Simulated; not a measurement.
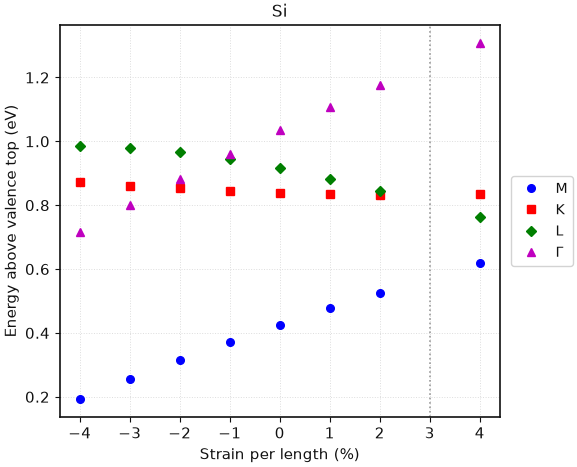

Lowest conduction level at each named k point, counted from the valence-band top at Γ. The names follow the standardised cell of this lattice; in reduced coordinates of the cell that was run, M is (0.5, 0, 0), K is (0.333, 0.333, 0) and L is (0.5, 0, 0.5). One run is left out (dotted line).

System: hexagonal-diamond (lonsdaleite-type) Si, space group P6_3/mmc, 4 atoms in the cell, relaxed with r2SCAN; unstrained, a = 3.832 Å, c = 6.341 Å (hexagonal axes). The cell is strained along z with the other two lengths held, and the atoms are relaxed again with r2SCAN. Points keep the names and reduced coordinates of the unstrained primitive cell. Method: PBE, built-in PAW set, no spin polarisation, no spin-orbit coupling, 12×12×4 k mesh, 420 eV cutoff.

```
strain  M (eV)  K (eV)  L (eV)  Γ (eV)
  −4 %    0.19    0.87    0.99    0.71
  −3 %    0.26    0.86    0.98    0.80
  −2 %    0.32    0.85    0.97    0.88
  −1 %    0.37    0.84    0.94    0.96
   0 %    0.43    0.84    0.92    1.04
  +1 %    0.48    0.83    0.88    1.11
  +2 %    0.53    0.83    0.84    1.18
  +4 %    0.62    0.84    0.76    1.31
```

### What does the missing run, at +3 %, give?

Fits through the other points give 0.58 eV at M (a straight line), 0.83 eV at K (a straight line), 0.81 eV at L (a parabola) and 1.24 eV at Γ (a parabola). The run itself gives 0.57, 0.83, 0.80 and 1.24 eV, within 0.01 eV of the estimates.

### How fast do the levels move with strain?

Straight lines through the points have slopes of +53 at M, −5 at K, −29 at L and +74 at Γ (meV for each 1 % of strain). The points bend away from straight lines by up to 0.03 eV, so these are means over the range.

### Which of these conduction levels is lowest, and does that change?

The lowest is the one at M, over the whole range.

The smallest gap over all k points computed is 0.19, 0.26, 0.31, 0.37, 0.43, 0.48, 0.53, 0.56 and 0.52 eV in turn; it lies up to 0.10 eV under the lowest value plotted. LDA, GGA and most meta-GGA functionals understate gaps. The cell was built by a generator and needn't be a form met in nature.

Timing: 9 timed runs behind this (PBE single point; inputs of 4 atoms) took 1.4 to 1.7 s of wall time each (median 1.6 s), on 2 to 4 threads of AMD EPYC 7R13 (Zen 3) or Arm Neoverse V1. Launch command of the longest: `dft run input.yaml --threads 2 --pin off --max-ram 29491MiB --backend cpu --events-out ev --progress --plain --runs-dir out`. The hosts were shared with other jobs. The program was a development build.
